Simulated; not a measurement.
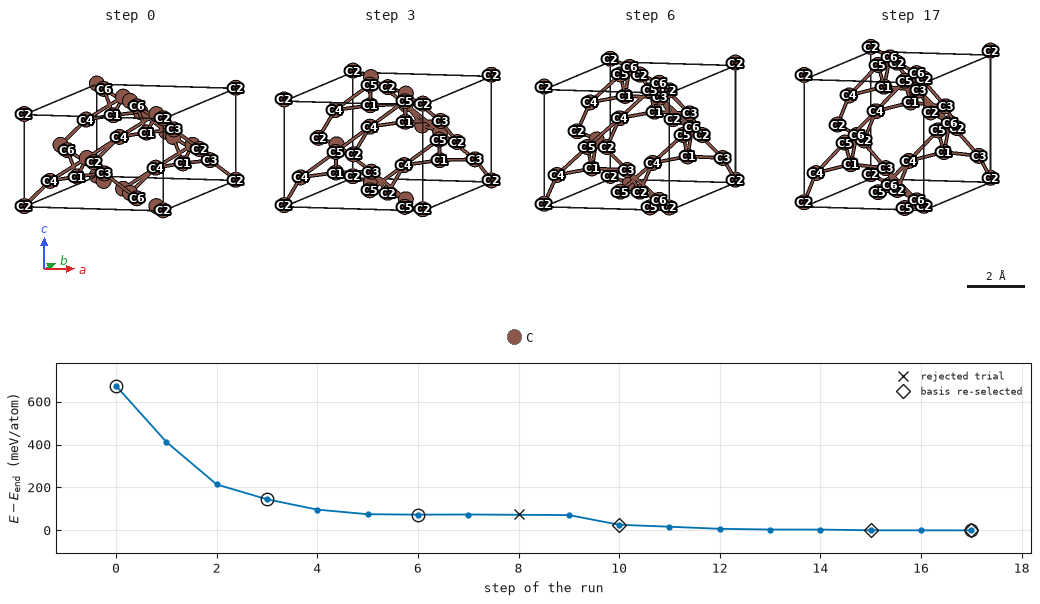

Frames of a relaxation of a crystal of C (a generated structure, set up in Fdd2) (coarse preliminary run), marked on the history of the run. A ball-and-stick model of the conventional cell (4 times the calculation's cell), seen slightly off an axis. Lengths and directions refer to the drawn axes.

These are results of DFT PBE, scalar-relativistic, plane waves, PAW, not measurements.

Input
```yaml
crystal:
  lattice:
    - [0.0, 4.95583795, 1.63770328]
    - [2.54249146, 0.0, 1.63770328]
    - [2.54249146, 4.95583795, 0.0]
  atoms:
    - { symbol: C, position: [0.24317101, 0.24317101, 0.25682899] }
    - { symbol: C, position: [0.99317101, 0.99317101, 0.00682899] }
    - { symbol: C, position: [0.987018, 0.51167202, 0.233417] }
    - { symbol: C, position: [0.51167202, 0.987018, 0.26789298] }
    - { symbol: C, position: [0.98210702, 0.016583, 0.73832798] }
    - { symbol: C, position: [0.016583, 0.98210702, 0.262982] }
basis:
  ecutwfc: 420
kpoints:
  mp_grid: { grid: [6, 6, 6] }
hamiltonian:
  xc: pbe
scf:
  occupations: { method: gaussian, width: 0.1 }
  lower_state_search: "off"
output:
  forces: true
  stress: true
  eigenvalues: true
relax:
  adjacent_minimum: "off"
  f_tol: 0.04
  max_steps: 70
  cell: { stress_tol: 0.4 }
```

Launched with:
```bash
dft run input.yaml --threads 1 --pin off --max-ram 2560MiB --backend cpu --events-out ev --progress --plain --runs-dir out
```

Q: Describe the path.

A: Over 13 accepted moves (17 points after the start) the energy falls by 673 meV per atom. Largest force component: 2.8 eV/Å at the start, 0.0036 eV/Å at the end. Pressure: 17.73 GPa at the start and 0.09 GPa at the end. The line search rejected the trial step at point 8 of the run, counted from 0. At 3 points the geometry stayed and the basis and grid were re-selected for the new cell (energy shift of 45.1 meV per atom at most each time). The largest moves relative to the cell, 0.50 Å, are those of C3, C4, C5 and C6. C4 goes roughly along [−3 1 0]. The drawn cell changes as follows: a 5.085 → 4.379 Å (−13.9 %), b 9.912 → 9.099 Å (−8.2 %), c 3.275 → 4.526 Å (+38.2 %); the volume changes by +9.2 %. Among the contacts that change: C1–C3 1.519 → 1.473 Å, C3–C6 1.540 → 1.581 Å, C1–C5 1.500 → 1.513 Å. Bond angles that change, for instance: C1–C4–C5 99.9° → 129.6°, C2–C4–C5 141.1° → 114.1°, C3–C1–C4 178.5° → 162.5°. The space group stays Fdd2 (No. 43). Energy changes below include the shifts from bases selected anew. From step 0 to 3: C atoms move most (0.38 Å), volume +8.3 %, energy −529 meV per atom. From step 3 to 6: C atoms move most (0.14 Å), volume −3.6 %, energy −71.6 meV per atom. From step 6 to 17: C atoms move most (0.05 Å), volume +4.6 %, energy −73.2 meV per atom.

Cost: the PBE cell relaxation behind this (6 atoms in its input) took 65 s of wall time on one thread of Arm Neoverse V2, with a peak memory of 0.34 GiB. The host was shared, so the time is rough. The program was a development build.
